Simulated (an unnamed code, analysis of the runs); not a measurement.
# Conductance against twist: 4,4'-biphenylene with direct metal-carbon ends, rings twisted by 0 degrees, between Ag (111) faces with adatoms, and onwards, part 2 of 3

Wanted: G at twists from flat to perpendicular.

unnamed code; DFT PBE, plane waves, PAW; transmission of a junction between electrodes.

So far, conductance (G₀): step 2 (transmission, twist 0 degree) 0.00736.

### Step 3. Landauer integrals

This step: Landauer integrals over the computed T(E), interpolated linearly between its energies (analysis of the runs above).

Conductance and thermopower are moments of T(E) over the thermal window; sliding the window along E stands for a gate that leaves T(E) rigid.

This step gave:

- conductance at 300 K, interpolated from T(E): 0.007643 G₀
- thermopower at 300 K: -25.24 μV/K
- Lorenz number over L0: 1.530

T(E) held rigid; rough near sharp steps of T(E). Table of conductance at 300 K by shift of the leads' level:

```
shift of the leads' level (eV)  conductance at 300 K (G₀)
                        -0.350                     0.0275
                        -0.300                     0.0193
                        -0.250                     0.0149
                        -0.200                     0.0121
                        -0.150                     0.0101
                        -0.100                    0.00870
                        -0.050                    0.00775
                         0.000                    0.00764
                         0.050                     0.0107
                         0.100                     0.0215
                         0.150                     0.0253
                         0.200                     0.0120
                         0.250                    0.00564
                         0.300                    0.00555
                         0.350                     0.0123
```

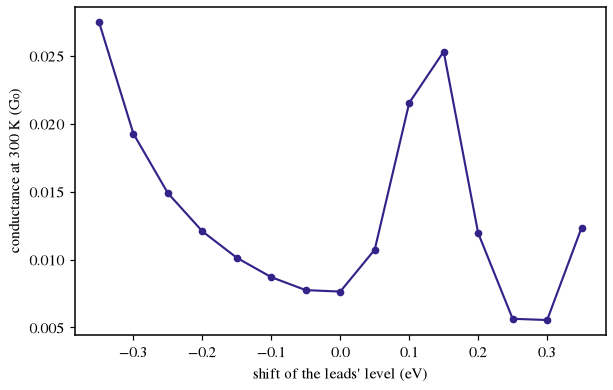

Conductance at 300 K, plotted against shift of the leads' level.

T(E) held rigid; rough near sharp steps of T(E). Table of thermopower at 300 K by shift of the leads' level:

```
shift of the leads' level (eV)  thermopower at 300 K (μV/K)
                        -0.350                         79.7
                        -0.300                         50.2
                        -0.250                         36.2
                        -0.200                         29.0
                        -0.150                         24.4
                        -0.100                         19.6
                        -0.050                         9.02
                         0.000                        -25.2
                         0.050                        -86.8
                         0.100                        -62.0
                         0.150                         36.3
                         0.200                          120
                         0.250                         69.7
                         0.300                        -79.8
                         0.350                         -151
```

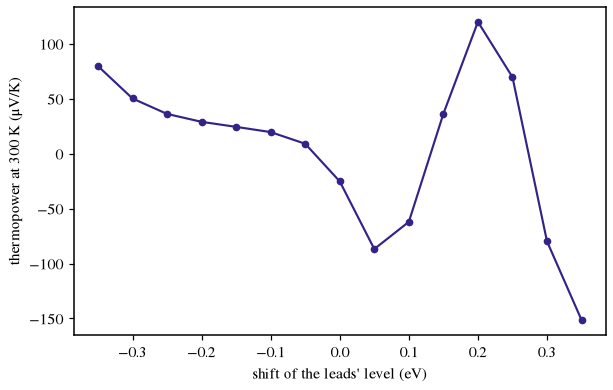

Thermopower at 300 K against shift of the leads' level.

The two levels move by half the bias each and T(E) is held rigid. Current from the zero-bias T(E) against bias:

```
bias (V)  current from the zero-bias T(E) (μA)
   0.000                                     0
   0.100                                0.0631
   0.200                                 0.155
   0.300                                 0.290
   0.400                                 0.405
   0.500                                 0.488
   0.600                                 0.574
   0.700                                 0.694
   0.800                                 0.917
```

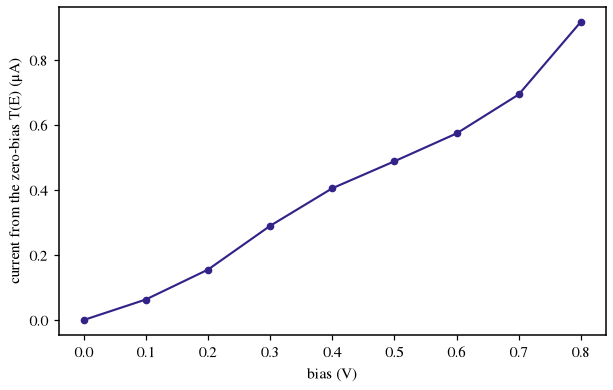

Current from the zero-bias T(E), plotted against bias.

By hand, Mott's formula: S = −(π²k²T/3e) d ln T/dE, and π²k²T/3e = 7.33 μV/K × eV at 300 K. The computed T is 0.00785 at -0.070 eV and 0.00628 at +0.070 eV, so d ln T/dE ≈ -1.59 per eV and S ≈ 11.7 μV/K, against -25.2 from the integrals. The signs differ: ln T is not straight over the thermal window, so the sign is not firm.

The thermopower is -25.2 μV/K. The Lorenz ratio is 1.53, where the Wiedemann-Franz law gives 1. These values rest on a semilocal level alignment and on the mesh across the current. Moving the level by up to 0.1 eV either way gives -87 to 20 μV/K.

### Step 4. The open system, twist 20 degree

This step: DFT PBE, plane waves, PAW; transmission of a junction between electrodes (unnamed code).

One ring is turned to 20°, with its anchor, and the junction is built anew at the same bond lengths.

Input file input.yaml:

```yaml
crystal:
  lattice:
    - [8.8034794258, 0.0, 0.0]
    - [4.4017397129, 7.6240368244, 0.0]
    - [0.0, 0.0, 25.4178183645]
  atoms:
    - { symbol: Ag, position: [0.833333333, 0.833333333, 0.0] }
    - { symbol: Ag, position: [0.833333333, 0.166666667, 0.0] }
    - { symbol: Ag, position: [0.833333333, 0.5, 0.0] }
    - { symbol: Ag, position: [0.166666667, 0.833333333, 0.0] }
    - { symbol: Ag, position: [0.166666667, 0.166666667, 0.0] }
    - { symbol: Ag, position: [0.166666667, 0.5, 0.0] }
    - { symbol: Ag, position: [0.5, 0.833333333, 0.0] }
    - { symbol: Ag, position: [0.5, 0.166666667, 0.0] }
    - { symbol: Ag, position: [0.5, 0.5, 0.0] }
    - { symbol: Ag, position: [0.944444444, 0.944444444, 0.094264723] }
    - { symbol: Ag, position: [0.944444444, 0.277777778, 0.094264723] }
    - { symbol: Ag, position: [0.944444444, 0.611111111, 0.094264723] }
    - { symbol: Ag, position: [0.277777778, 0.944444444, 0.094264723] }
    - { symbol: Ag, position: [0.277777778, 0.277777778, 0.094264723] }
    - { symbol: Ag, position: [0.277777778, 0.611111111, 0.094264723] }
    - { symbol: Ag, position: [0.611111111, 0.944444444, 0.094264723] }
    - { symbol: Ag, position: [0.611111111, 0.277777778, 0.094264723] }
    - { symbol: Ag, position: [0.611111111, 0.611111111, 0.094264723] }
    - { symbol: Ag, position: [0.055555556, 0.055555556, 0.188529447] }
    - { symbol: Ag, position: [0.055555556, 0.388888889, 0.188529447] }
    - { symbol: Ag, position: [0.055555556, 0.722222222, 0.188529447] }
    - { symbol: Ag, position: [0.388888889, 0.055555556, 0.188529447] }
    - { symbol: Ag, position: [0.388888889, 0.388888889, 0.188529447] }
    - { symbol: Ag, position: [0.388888889, 0.722222222, 0.188529447] }
    - { symbol: Ag, position: [0.722222222, 0.055555556, 0.188529447] }
    - { symbol: Ag, position: [0.722222222, 0.388888889, 0.188529447] }
    - { symbol: Ag, position: [0.722222222, 0.722222222, 0.188529447] }
    - { symbol: Ag, position: [0.5, 0.5, 0.27619564] }
    - { symbol: C, position: [0.500001085, 0.499999823, 0.360099379] }
    - { symbol: C, position: [0.657821254, 0.428354933, 0.387559048] }
    - { symbol: C, position: [0.657689282, 0.428482377, 0.442545354] }
    - { symbol: C, position: [0.500002196, 0.499998996, 0.471036746] }
    - { symbol: C, position: [0.342314284, 0.571517421, 0.44254558] }
    - { symbol: C, position: [0.342181511, 0.571645535, 0.387559279] }
    - { symbol: C, position: [0.500002374, 0.499998029, 0.52896311] }
    - { symbol: C, position: [0.645317554, 0.480868773, 0.557454604] }
    - { symbol: C, position: [0.64540486, 0.480930678, 0.612440956] }
    - { symbol: C, position: [0.500001805, 0.499997856, 0.639900621] }
    - { symbol: C, position: [0.354599566, 0.519063919, 0.612440643] }
    - { symbol: C, position: [0.354687615, 0.519125993, 0.557454313] }
    - { symbol: H, position: [0.781293523, 0.371939876, 0.366271725] }
    - { symbol: H, position: [0.782531466, 0.370485805, 0.463240671] }
    - { symbol: H, position: [0.217472739, 0.629515569, 0.463241074] }
    - { symbol: H, position: [0.218708727, 0.628061856, 0.366272146] }
    - { symbol: H, position: [0.75966435, 0.46731087, 0.536759352] }
    - { symbol: H, position: [0.758977399, 0.466433254, 0.633728304] }
    - { symbol: H, position: [0.241025512, 0.53356399, 0.633727829] }
    - { symbol: H, position: [0.240341334, 0.53268328, 0.536758814] }
    - { symbol: Ag, position: [0.5, 0.5, 0.72380436] }
    - { symbol: Ag, position: [0.277777778, 0.277777778, 0.811470553] }
    - { symbol: Ag, position: [0.277777778, 0.611111111, 0.811470553] }
    - { symbol: Ag, position: [0.277777778, 0.944444444, 0.811470553] }
    - { symbol: Ag, position: [0.611111111, 0.277777778, 0.811470553] }
    - { symbol: Ag, position: [0.611111111, 0.611111111, 0.811470553] }
    - { symbol: Ag, position: [0.611111111, 0.944444444, 0.811470553] }
    - { symbol: Ag, position: [0.944444444, 0.277777778, 0.811470553] }
    - { symbol: Ag, position: [0.944444444, 0.611111111, 0.811470553] }
    - { symbol: Ag, position: [0.944444444, 0.944444444, 0.811470553] }
    - { symbol: Ag, position: [0.388888889, 0.388888889, 0.905735277] }
    - { symbol: Ag, position: [0.388888889, 0.722222222, 0.905735277] }
    - { symbol: Ag, position: [0.388888889, 0.055555556, 0.905735277] }
    - { symbol: Ag, position: [0.722222222, 0.388888889, 0.905735277] }
    - { symbol: Ag, position: [0.722222222, 0.722222222, 0.905735277] }
    - { symbol: Ag, position: [0.722222222, 0.055555556, 0.905735277] }
    - { symbol: Ag, position: [0.055555556, 0.388888889, 0.905735277] }
    - { symbol: Ag, position: [0.055555556, 0.722222222, 0.905735277] }
    - { symbol: Ag, position: [0.055555556, 0.055555556, 0.905735277] }
kpoints:
  mp_grid: { grid: [4, 4, 1] }
scf:
  occupations: { method: fermi_dirac, width: 0.1 }
hamiltonian:
  xc: pbe
output:
  transmission: { leads: [[58, 8]], e_range: [-0.7, 0.7], de: 0.035, kmesh: [4, 4] }
  dos: { projected: true, e_range: [-5, 4] }
  write_potential: true
  write_density: true
  volumetric_format: npy
```

On the command line:

```console
> dft run input.yaml --threads 16 --pin off --max-ram 61440MiB --backend cuda --events-out ev --progress --plain --runs-dir out --max-vram 78GiB
```

Numbers of over 12 decimals in the logs are rounded to 6 here.

What it wrote:

```text
[...]
Crystal: 67 atoms, lattice volume = 1705.994 Å³
Basis set: ecut = 420 eV, 33427 PW (Γ)
Bands: 570, of which v1, the nominal top of the filled ones, is band 475 counted from 1 (474 counted from 0)
Symmetry: 1 space group operations
[...]
k-points: 10 of 16 (time reversal used)
[...]
transmission: 320 of 320 steps passed
[...]
SCF converged after 10 iterations
[...]
--- Transmission ---
  basis      : 583 plane waves across, 32 finite elements along
  points     : 10, standing for a mesh of 4 x 4
  on the GPU : 10 of these points
[...]
filled         : 34.9 meV under the level at which it is neutral
    channels       : 7.437500e0 a spin
[...]
junction   : crystal 0 to crystal 0, 0.50 to 23.52 Å
    transmission   : 4.230651e-3 a spin
[...]
resistance     : 1.8303e0 Ω µm² beyond half of each lead's own
```

Run time: 2.7 min. Hardware: 1 × NVIDIA GB200 with 16 threads of Arm Neoverse V2, shared host; peak memory 16 GiB.

The transmission, one spin by energy, zero at the Fermi level:

```
energy (eV)  transmission, one spin
     -0.700                  0.0473
     -0.595                   0.959
     -0.490                  0.0531
     -0.385                  0.0170
     -0.280                 0.00968
     -0.175                 0.00654
     -0.070                 0.00487
      0.000                 0.00423
      0.070                 0.00391
      0.175                 0.00302
      0.280                 0.00243
      0.385                 0.00550
      0.490                 0.00215
      0.595                 0.00143
      0.700                 0.00139
```

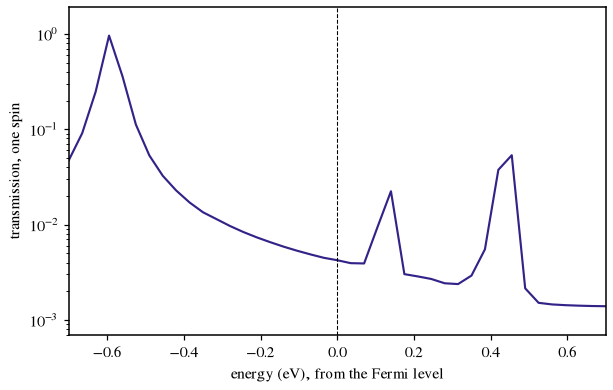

Transmission, one spin against energy.

The conductance is 0.00473 G₀. The conductance is 0.64 times that of the last run that gave one. The lead's Hamiltonian steps by 75.4 meV, which the program calls too much for a lead. The largest term of the program's error estimate is 85 %, from the steps of its leads' Hamiltonians or their offsets.

### Step 5. Landauer integrals

This step: Landauer integrals over the computed T(E), interpolated linearly between its energies (analysis of the runs above).

This step gave:

```
conductance at 300 K, interpolated from T(E) : 0.004553 G₀
thermopower at 300 K                         : -10.76 μV/K
Lorenz number over L0                        : 1.346
```

The thermopower is -10.8 μV/K. The Lorenz ratio is 1.35, where the Wiedemann-Franz law gives 1. These values rest on a semilocal level alignment and on the mesh across the current. Moving the level by up to 0.1 eV either way gives -57 to 19 μV/K.

### Step 6. Transmission between the leads, twist 40 degree

This step: DFT PBE, plane waves, PAW; transmission of a junction between electrodes (unnamed code).

One ring is turned to 40°, with its anchor, and the junction is built anew at the same bond lengths.

Edit input.yaml of step 4 so:

```diff
@@ -34,22 +34,22 @@
     - { symbol: Ag, position: [0.5, 0.5, 0.27619564] }
-    - { symbol: C, position: [0.500001085, 0.499999823, 0.360099379] }
-    - { symbol: C, position: [0.657821254, 0.428354933, 0.387559048] }
-    - { symbol: C, position: [0.657689282, 0.428482377, 0.442545354] }
-    - { symbol: C, position: [0.500002196, 0.499998996, 0.471036746] }
-    - { symbol: C, position: [0.342314284, 0.571517421, 0.44254558] }
-    - { symbol: C, position: [0.342181511, 0.571645535, 0.387559279] }
-    - { symbol: C, position: [0.500002374, 0.499998029, 0.52896311] }
-    - { symbol: C, position: [0.645317554, 0.480868773, 0.557454604] }
-    - { symbol: C, position: [0.64540486, 0.480930678, 0.612440956] }
-    - { symbol: C, position: [0.500001805, 0.499997856, 0.639900621] }
-    - { symbol: C, position: [0.354599566, 0.519063919, 0.612440643] }
-    - { symbol: C, position: [0.354687615, 0.519125993, 0.557454313] }
-    - { symbol: H, position: [0.781293523, 0.371939876, 0.366271725] }
-    - { symbol: H, position: [0.782531466, 0.370485805, 0.463240671] }
-    - { symbol: H, position: [0.217472739, 0.629515569, 0.463241074] }
-    - { symbol: H, position: [0.218708727, 0.628061856, 0.366272146] }
-    - { symbol: H, position: [0.75966435, 0.46731087, 0.536759352] }
-    - { symbol: H, position: [0.758977399, 0.466433254, 0.633728304] }
-    - { symbol: H, position: [0.241025512, 0.53356399, 0.633727829] }
-    - { symbol: H, position: [0.240341334, 0.53268328, 0.536758814] }
+    - { symbol: C, position: [0.500001328, 0.499999909, 0.360099379] }
+    - { symbol: C, position: [0.657821576, 0.428355046, 0.387559004] }
+    - { symbol: C, position: [0.657689764, 0.428482547, 0.442545311] }
+    - { symbol: C, position: [0.500002761, 0.499999196, 0.471036746] }
+    - { symbol: C, position: [0.342314766, 0.571517591, 0.442545623] }
+    - { symbol: C, position: [0.342181833, 0.571645649, 0.387559322] }
+    - { symbol: C, position: [0.500003106, 0.499998288, 0.52896311] }
+    - { symbol: C, position: [0.615414636, 0.535634807, 0.557454627] }
+    - { symbol: C, position: [0.615454829, 0.535739797, 0.612440979] }
+    - { symbol: C, position: [0.500002431, 0.499998099, 0.639900621] }
+    - { symbol: C, position: [0.384551237, 0.464255339, 0.61244062] }
+    - { symbol: C, position: [0.384592234, 0.464360584, 0.55745429] }
+    - { symbol: H, position: [0.781293784, 0.371939968, 0.366271648] }
+    - { symbol: H, position: [0.782532008, 0.370485996, 0.463240594] }
+    - { symbol: H, position: [0.21747328, 0.62951576, 0.463241151] }
+    - { symbol: H, position: [0.218708988, 0.628061948, 0.366272224] }
+    - { symbol: H, position: [0.705640432, 0.565376361, 0.536759393] }
+    - { symbol: H, position: [0.705476874, 0.564107278, 0.633728345] }
+    - { symbol: H, position: [0.294526898, 0.435890359, 0.633727788] }
+    - { symbol: H, position: [0.294367183, 0.434618446, 0.536758773] }
     - { symbol: Ag, position: [0.5, 0.5, 0.72380436] }
```

What it wrote:

```text
[...]
Crystal: 67 atoms, lattice volume = 1705.994 Å³
Basis set: ecut = 420 eV, 33427 PW (Γ)
Bands: 570, of which v1, the nominal top of the filled ones, is band 475 counted from 1 (474 counted from 0)
Symmetry: 1 space group operations
[...]
k-points: 10 of 16 (time reversal used)
[...]
transmission: 320 of 320 steps passed
[...]
SCF converged after 10 iterations
[...]
--- Transmission ---
  basis      : 583 plane waves across, 32 finite elements along
  points     : 10, standing for a mesh of 4 x 4
  on the GPU : 10 of these points
[...]
filled         : 35.4 meV under the level at which it is neutral
    channels       : 7.437500e0 a spin
[...]
junction   : crystal 0 to crystal 0, 0.50 to 23.52 Å
    transmission   : 1.302646e-3 a spin
[...]
resistance     : 6.0815e0 Ω µm² beyond half of each lead's own
```

Wall time 2.9 min (1 × NVIDIA GB200 with 16 threads); peak memory 17 GiB.

Transmission, one spin against energy, zero at the Fermi level:

```
energy (eV)  transmission, one spin
     -0.700                   0.907
     -0.630                   0.108
     -0.525                  0.0160
     -0.455                 0.00808
     -0.385                 0.00485
     -0.280                 0.00283
     -0.210                 0.00216
     -0.140                 0.00173
     -0.035                 0.00134
      0.000                 0.00130
      0.035                 0.00117
      0.140                 0.00210
      0.210                  9.2e-4
      0.280                  8.4e-4
      0.385                 0.00134
      0.455                  0.0103
      0.525                  6.2e-4
      0.630                  6.2e-4
      0.700                  6.2e-4
```

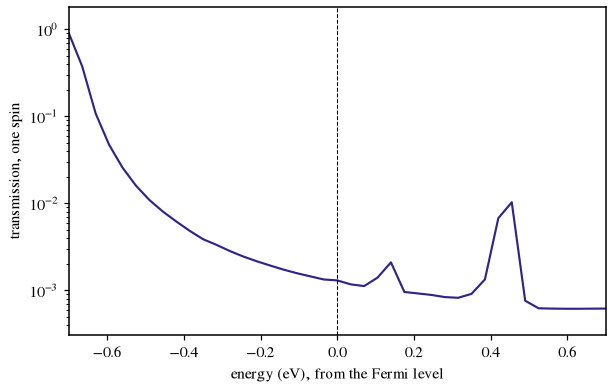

Transmission, one spin against energy.

The conductance is 0.00142 G₀. The conductance is 0.30 times that of the last run that gave one. The lead's Hamiltonian steps by 75.6 meV, which the program calls too much for a lead. The largest term of the program's error estimate is 392 %, from the steps of its leads' Hamiltonians or their offsets.

(Part 2 of 3 ends here.)

[Logs are printed without paths, hosts, clocks, repeated set-up lines and the standing remarks that a program may print on its own settings, such as how far it seeks lower states.]

[Hosts, paths, dates, database ids (printed as entryN), source tags and the programs' standing remarks are cut or masked in the printed files.]
